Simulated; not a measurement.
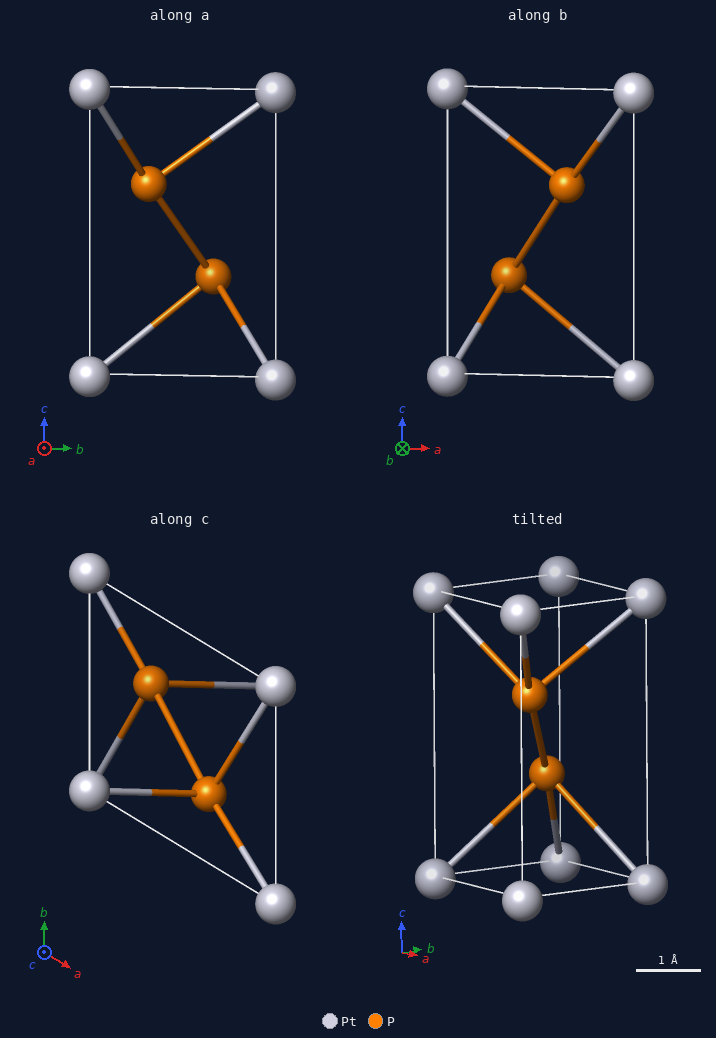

Shown here is a ball-and-stick view of the crystal, taken along the a axis, along the b axis, along the c axis and slightly off an axis. The unit cell is outlined; an atom on or near a face, edge or corner is repeated at each equivalent position.

Lattice parameters: a = 3.4113 Å, b = 3.4054 Å, c = 4.5000 Å, α = 90.405°, β = 90.921°, γ = 121.245°.

> Transcribe the picture into a CIF in P1 with every atom of the cell, with free fractional coordinates to two decimals.

```cif
data_structure
_symmetry_space_group_name_H-M 'P 1'
_symmetry_Int_Tables_number 1
_cell_length_a 3.4113
_cell_length_b 3.4054
_cell_length_c 4.5000
_cell_angle_alpha 90.405
_cell_angle_beta 90.921
_cell_angle_gamma 121.245
_cell_volume 44.68
loop_
_atom_site_label
_atom_site_type_symbol
_atom_site_fract_x
_atom_site_fract_y
_atom_site_fract_z
_atom_site_occupancy
Pt1 Pt 0.00 0.00 0.99 1
P1 P 0.33 0.67 0.35 1
P2 P 0.64 0.32 0.66 1
```

The model was built from a structure type filled with these elements by a generator (whether the compound takes this form wasn't checked). The cell was then strained or its atoms displaced on purpose. It was run through an electronic-structure code as a DFT input.

At this level of theory the run's own cell isn't at rest (force components up to 0.6 eV/Å), so its distances can differ from those at equilibrium, the more so the softer the solid.

Run time: the PBE single point behind this (3 atoms in its input) needed 19 s of wall time on 2 threads of Arm Neoverse V2, with a peak memory of 0.7 GiB. Command: `dft run input.yaml --threads 2 --pin off --max-ram 2662MiB --backend cpu --events-out ev --progress --plain --runs-dir out`. The host was shared, so the time is rough. The program was a development build.
